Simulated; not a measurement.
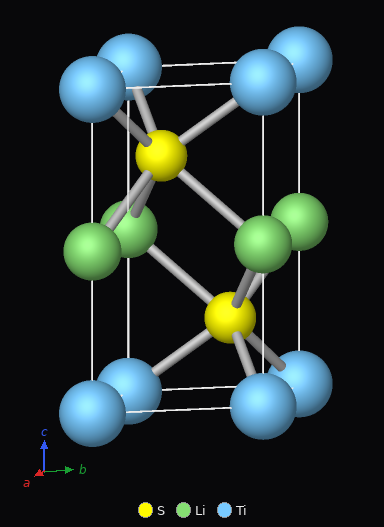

We look at a ball-and-stick model of the crystal slightly off an axis. The parallelepiped is the conventional unit cell. Cell: a = 3.42 Å, b = 3.42 Å, c = 6.22 Å, α = 90.00°, β = 90.00°, γ = 120.00°.

The geometry is that of a generated cell, made by putting these elements into a known structure type (the compound may or may not exist in this form), without relaxation. The program was used for an electronic-structure calculation on it.

Summary of the structure:

Answer. Its composition is LiTiS$_{2}$. Its lattice is primitive hexagonal, its space group P-3m1 (No. 164). With Z = 1, the cell contains 1 Li, 1 Ti, 2 S. The neighbours of S are three Li and three Ti in a distorted trigonal prismatic arrangement (about 2.6 Å to Li, 2.5 Å to Ti). The neighbours of Li are six S in a distorted octahedral arrangement at about 2.6 Å. Each Ti has six S in an octahedral arrangement at about 2.5 Å. Not all metal-metal contacts are counted. With all bonds counted the structure is a three-dimensional framework. Leaving out the bonds to Li, what remains is TiS2 layers parallel to (001).

Run with DFT, PAW plane waves, r2SCAN and these settings: E_cut = 500 eV, k-points about 0.35 Å⁻¹ apart, Fermi-Dirac smearing of 0.1 eV, collinear spins.

Which atoms carry magnetic moments in this run, and how do they order?

Answer. The state reached is ferromagnetic. Sizes: Ti 0.5 μB; net moment 1.2 μB in the run's cell of 8 atoms.

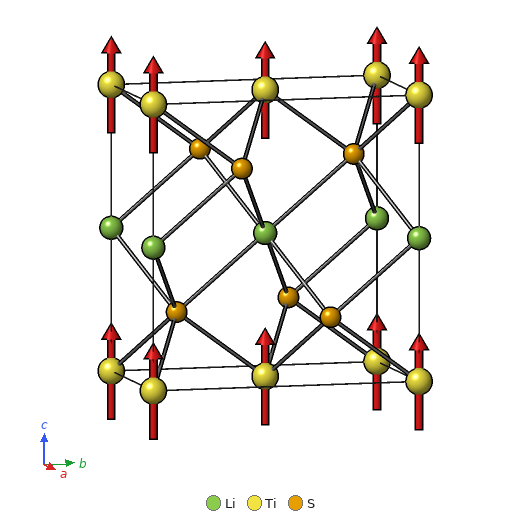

Site moments above 0.25 μB as arrows, small induced ones on non-metal atoms left out (red along the largest or up, blue against, purple across). The run's cell of 8 atoms is drawn in a reduced setting, so axes and origin can differ from the first picture.

Is the electronic structure metallic or gapped?

Answer. A metal: bands cross the Fermi level.

What charge does Bader's analysis assign to each element?

Answer. Li +0.89 e; Ti +1.71 e; S -1.30 e.

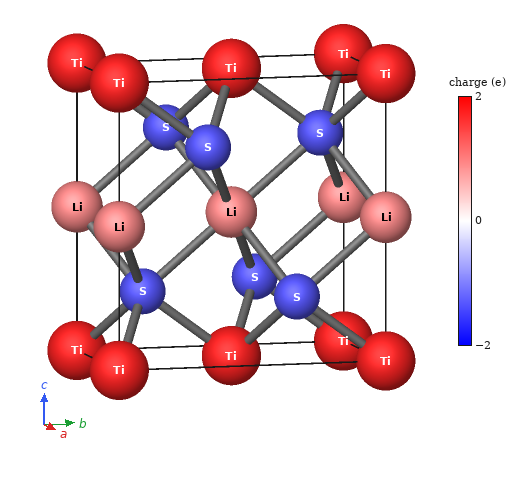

The atoms coloured by those charges. The run's cell of 8 atoms is drawn in a reduced setting, so axes and origin can differ from the first picture.

Is the structure in equilibrium?

Answer. No. The largest force is 0.08 eV/Å, on S. The pressure is 1.5 GPa, so the cell would expand. The stress isn't hydrostatic: its largest component is 2.2 GPa in size.

Time and hardware: the run behind this (8 atoms in its input) took 2.7 min (wall time) on one thread (processor not recorded). The program was a development build.
